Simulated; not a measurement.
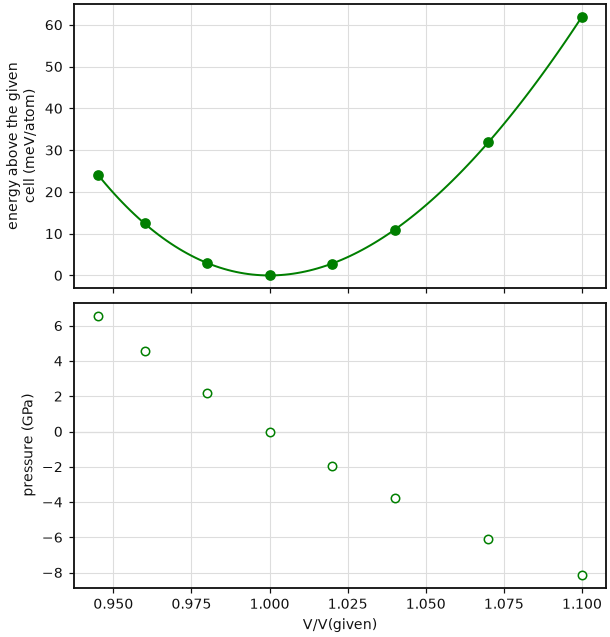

The picture above shows the energy above the given cell and pressure against V/V(given) for ZrP, space group P6_3/mmc (No. 194) (cell built by us, not taken from a database).

The given structure:
```
Zr P
1.0
     4.46825    0.00000    0.00000
    -2.23413    3.86962    0.00000
     0.00000    0.00000    5.20611
Zr P
2 2
Direct
  0.66667 0.33333 0.06260
  0.33333 0.66667 0.56260
  0.66667 0.33333 0.56260
  0.33333 0.66667 0.06260
```

Calculation: plane-wave density functional theory, PAW datasets, Gaussian smearing 0.05 eV: equation of state, the given cell scaled in volume with shape and atoms relaxed at each volume (as far as symmetry leaves them free); third-order Birch-Murnaghan fit. Level: PBE, no spin polarisation.

| setting | value |
| --- | --- |
| PAW set | soft_2 |
| wave cutoff | 420 eV |
| k mesh | 10×10×8 |

V(given) is 22.50 Å³/atom.

Question: Give the fitted equation-of-state parameters.

Answer: A third-order Birch–Murnaghan fit gives V0 = 22.50 Å³/atom, B0 = 104 GPa and B′ = 4.1.

Question: How does the pressure vary with V/V(given)?

Answer: It falls from 6.6 GPa at V/V(given) 0.945 to −8.1 GPa at 1.100, and changes sign near 1.000.

Question: Is there a gap?

Answer: No, the levels on the k mesh show a metal at every point.

Wall times with 4 atoms in the input, where recorded: PBE fixed-volume relaxation (7 runs), 12 to 17 s each; PBE single point, 35 s. They ran on 2 threads of Arm Neoverse V2. Launch command: `dft run input.yaml --threads 2 --pin off --max-ram 2662MiB --backend cpu --events-out ev --progress --plain --runs-dir out`. This isn't a like-for-like benchmark. The hosts were shared, and the program was a development build.
